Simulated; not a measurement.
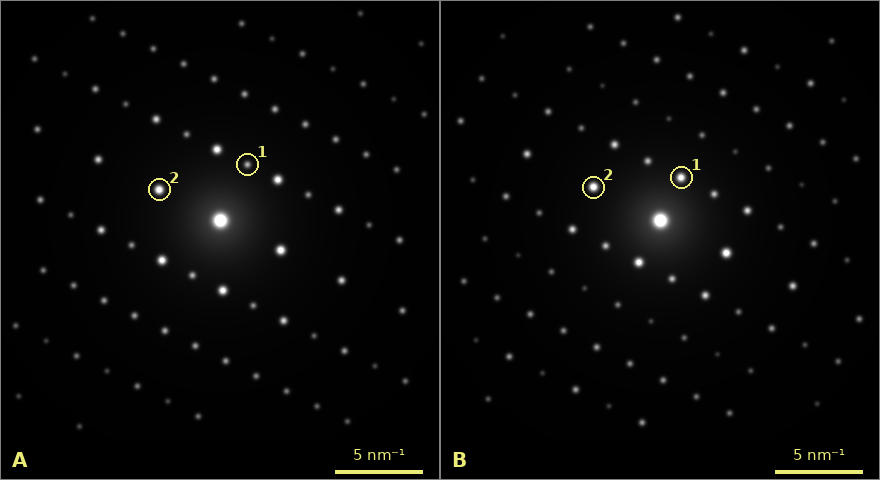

Kinematic electron diffraction patterns (200 kV, B = 0.5 Å², same scale) along [101] of the run's own cell, for the start and the end of one relaxation of LuAs with DFT PBE, scalar-relativistic, plane waves, PAW. k mesh 8×8×6. The start is a generated model structure, and the relaxation ends in the nearest stationary point of its symmetry, not necessarily the ground state. Spot 1 is -1 0 1 and spot 2 is 0 -2 0 in both.

Start structure:

```
Lu As
1.0
     4.66717    0.00000    0.00000
     0.00000    4.66717    0.00000
     0.00000    0.00000    5.88102
Lu As
2 2
Direct
  0.50000 0.00000 0.23680
  0.00000 0.50000 0.76320
  0.00000 0.00000 0.00000
  0.50000 0.50000 0.00000
```

### Which pattern belongs to the start structure, and which to the relaxed one?

B is the start: its cell gives d(1) = 3.656 Å, d(2) = 2.334 Å and an angle of 90.0°. A is the relaxed structure, with d(1) = 2.799 Å (-23.4 %), d(2) = 2.548 Å (+9.2 %) and 90.0°.

### Name reflections whose intensity changes strongly on relaxation.

2 -1 -2 goes from 0.6 to 9.7 % of the strongest spot; 1 -3 -1 goes from 3.6 to 28 % of the strongest spot; 1 0 -1 goes from 73 to 13 % of the strongest spot.

### What did the relaxation do to the structure and the energy?

The volume changed by -32.1 % to 21.75 Å³ an atom; with the mean shift removed, the atoms moved by up to 0.58 Å relative to the cell; the space group stayed P4/nmm (No. 129); the free energy fell by 700 meV an atom. Relaxed cell: a = 5.097 Å, b = 5.097 Å, c = 3.349 Å, α = 90.00°, β = 90.00°, γ = 90.00°.

The PBE cell relaxation behind this (4 atoms in its input) took 6 min on 2 threads of Arm Neoverse V2, with a peak memory of 0.6 GiB. The command was `dft run input.yaml --threads 2 --pin off --max-ram 2662MiB --backend cpu --events-out ev --progress --plain --runs-dir out`. The host was shared, so the time is rough. The program was a development build.
